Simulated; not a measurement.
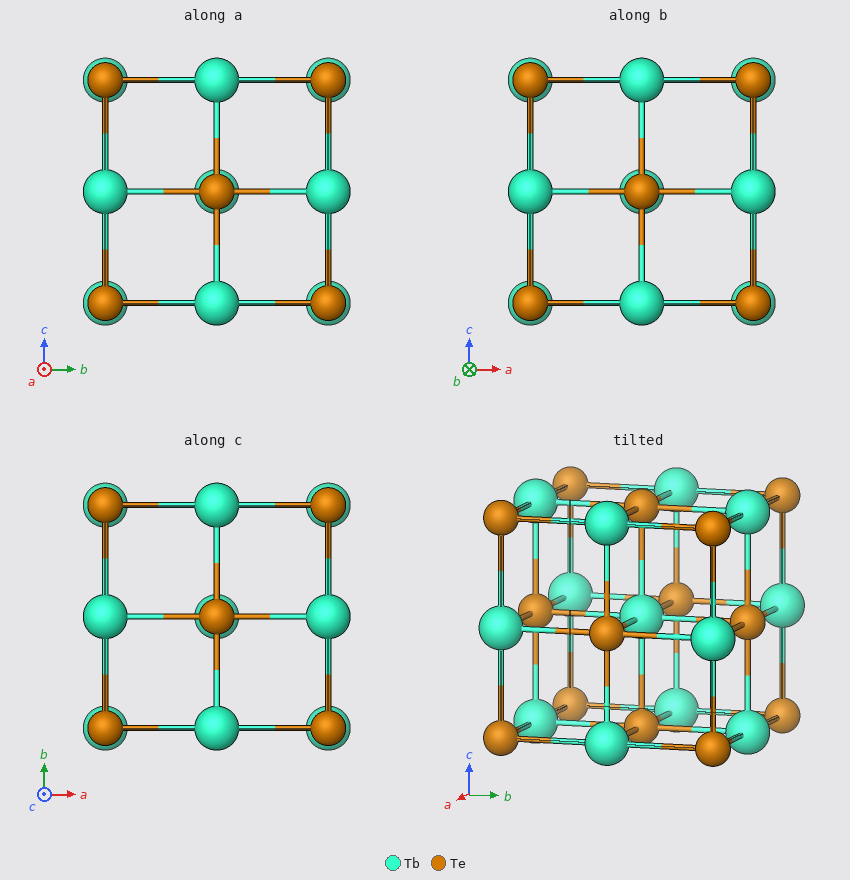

The image is a ball-and-stick drawing of a crystal, viewed along the a axis, along the b axis, along the c axis and slightly off an axis. Atoms at the boundary of the conventional unit cell (the box) are drawn once for each face, edge or corner they touch.

Lattice parameters: a = 6.110 Å, b = 6.110 Å, c = 6.110 Å, α = 90.00°, β = 90.00°, γ = 90.00°. Put a along x and b in the xy plane.

> Convert the drawing into a POSCAR file.

```
Tb Te
1.0
     6.110    0.000    0.000
     0.000    6.110    0.000
     0.000    0.000    6.110
Tb Te
4 4
Direct
  0.5000 0.0000 0.0000
  0.5000 0.5000 0.5000
  0.0000 0.0000 0.5000
  0.0000 0.5000 0.0000
  0.0000 0.0000 0.0000
  0.0000 0.5000 0.5000
  0.5000 0.0000 0.5000
  0.5000 0.5000 0.0000
```

The cell started as a structure type known for this compound. Earlier steps of the study, as a rule a relaxation of our own, may have changed the cell and positions, so they can lie some per cent off the listed ones. It was run through an electronic-structure code as a DFT input.

The run behind this (2 atoms in its input, 2 SCF iterations) needed 9.8 min (wall time) on 4 threads of Arm Neoverse V1, with a peak memory of 1.4 GiB. The host was shared, so the time is rough. The program was a development build.
